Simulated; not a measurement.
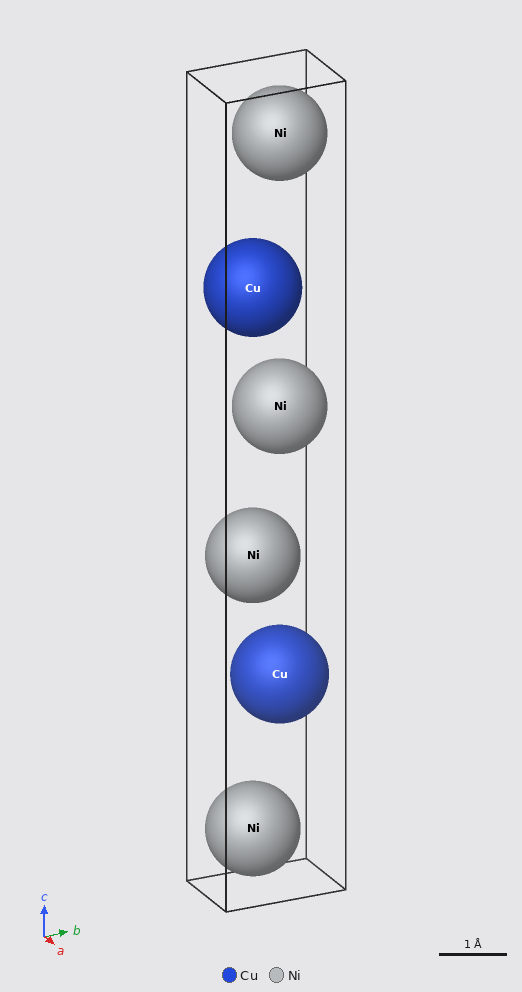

This spheres-only model is shown slightly off an axis. The conventional unit cell is drawn as a box. Cell: a = 2.50 Å, b = 2.50 Å, c = 12.44 Å, α = 90.00°, β = 90.00°, γ = 120.00°.

The initial geometry was a structure type filled with these elements by a generator (whether the compound takes this form wasn't checked). Earlier steps of the study, as a rule a relaxation of our own, may have changed the cell and positions, so they can lie some per cent off the listed ones. It was run through an electronic-structure code as a DFT input.

Q: Caption:

A: The structure is one of CuNi2. The symmetry is that of P6_3/mmc (No. 194), on a primitive hexagonal lattice. There are 6 atoms in the cell: 2 Cu, 4 Ni. Around each Cu lie six Cu and six Ni in an anticuboctahedral arrangement (about 2.5 Å to Cu, 2.5 Å to Ni). The coordination shell of Ni holds nine Ni and three Cu in an anticuboctahedral arrangement (about 2.5 Å to Ni, 2.5 Å to Cu).

Run with DFT PBE, scalar-relativistic, plane waves, PAW and these settings: a 420 eV plane-wave basis, an 18×18×4 grid in reciprocal space, Gaussian smearing of 0.1 eV, collinear spins.

Q: Which atoms carry magnetic moments in this run, and how do they order?

A: The state reached is ferromagnetic. Sizes: Ni 0.5 μB; net moment 1.9 μB in the run's cell of 6 atoms.

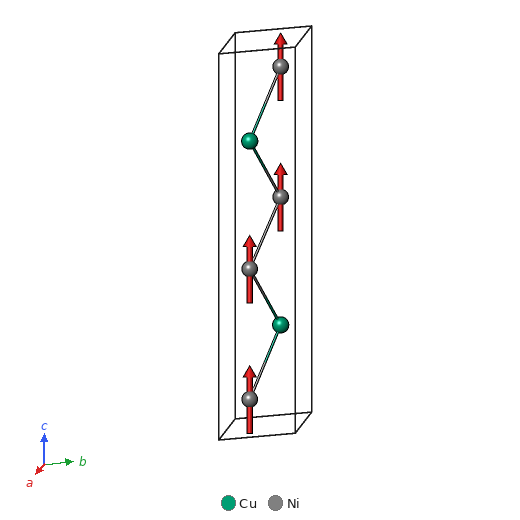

Site moments above 0.25 μB as arrows, small induced ones on non-metal atoms left out (red along the largest or up, blue against, purple across). The run's cell of 6 atoms is drawn.

Q: Predict the gap.

A: No gap: in this calculation bands cross the Fermi level.

Q: Predict the Bader charges.

A: Cu +0.03 e; Ni -0.02 e.

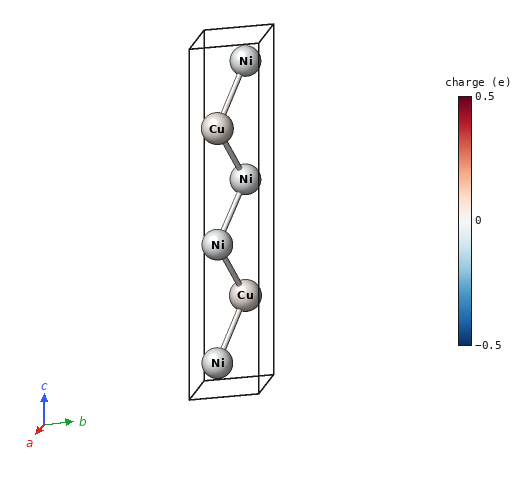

The atoms coloured by those charges. The run's cell of 6 atoms is drawn.

Q: Does the calculation find this structure at rest?

A: Yes. All forces vanish to within 0.01 eV/Å. The pressure is 0.0 GPa, close to zero.

Cost: the run behind this (6 atoms in its input, 2 SCF iterations) took 38 s of wall time on 4 threads of Intel Xeon 6975P-C (Granite Rapids), with a peak memory of 1.1 GiB. Command: `dft run input.yaml --threads 4 --pin off --max-ram 8192MiB --backend cpu --events-out ev --progress --plain --runs-dir out`. The host was shared, so the time is rough. The program was a development build.
